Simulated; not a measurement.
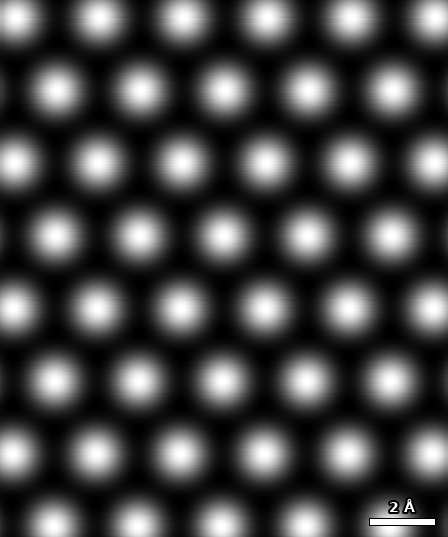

Z-contrast image of In. Simulation: incoherent imaging, intensity Z^1.8 per atom, probe width 1.30 Å, thin sample. The probe carries 15 % of its weight in a tail 2.5 times as wide. A slight drift was added.

**Give the net of the columns and its spacings.**

The pattern repeats on a hexagonal net with a repeat of 2.6 Å.

**What is the plane group of the image?**

p6mm: sixfold points with mirror lines through them.

**How many columns does the smallest repeating cell hold, and how many levels of brightness?**

1 column in the primitive cell of 6.0 Å², all of one brightness.

The crystal is In (Pm-3m, No. 221) seen along [111]. Model: the input geometry of a calculation; the starting structure was generated, so it need not be a known form of this composition.

The run behind this took 2.5 s of wall time on 2 threads (processor not recorded). The program was a development build.
